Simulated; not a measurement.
System: As, space group P6_3/mmc (No. 194).

The given structure:
```
CELL_PARAMETERS angstrom
2.91698 0.00000 0.00000
-1.45849 2.52618 0.00000
0.00000 0.00000 9.83613
ATOMIC_POSITIONS crystal
As 0.00000 0.00000 0.00000
As 0.00000 0.00000 0.50000
As 0.33333 0.66667 0.25000
As 0.66667 0.33333 0.75000
```

Calculation: plane-wave DFT, scalar-relativistic PAW made under PBE with cores redone for the functional, no dispersion; the given relaxed cell is scaled uniformly, energy at zero smearing counts from the unscaled cell, pressure at the given Fermi-Dirac smearing is positive in compression. Level: LDA, no spin polarisation.

wave cutoff 420 eV; smearing width 0.1 eV; k mesh 14×14×4.

V(given) is 18.12 Å³/atom.

Describe the result: the energy change per atom and pressure against V/V(given). The V/V(given) takes the values 0.88, 0.92, 0.96, 1.00, 1.04, 1.08, 1.12.

A third-order Birch–Murnaghan fit gives V0 = 18.07 Å³/atom, B0 = 96.1 GPa and B′ = 4.4. The energy change per atom is 93.84 meV at V/V(given) 0.88 and 66.51 meV at 1.12; the lowest computed point is at V/V(given) 1.00 (0.00 meV), and no other minimum shows. The pressure falls from 15.88 GPa at V/V(given) 0.88 to −8.56 GPa at 1.12, and changes sign near 1.00.

```
V/V(given)  energy change per atom (meV)  pressure (GPa)
      0.88                         93.84           15.88
      0.92                         37.51            9.33
      0.96                          8.00            4.06
      1.00                          0.00           -0.18
      1.04                          9.19           -3.58
      1.08                         32.23           -6.33
      1.12                         66.51           -8.56
```

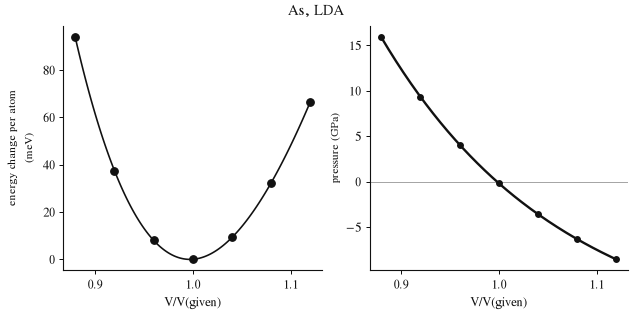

Cost: 7 timed runs behind this (inputs of 4 atoms) needed 5.9 to 14 s of wall time each (median 7 s), on 2 threads of Arm Neoverse N1. Launch command: `dft run input.yaml --threads 2 --pin off --max-ram 5120MiB --backend cpu --events-out ev --progress --plain --runs-dir out`. The hosts were shared with other jobs. The program was a development build.
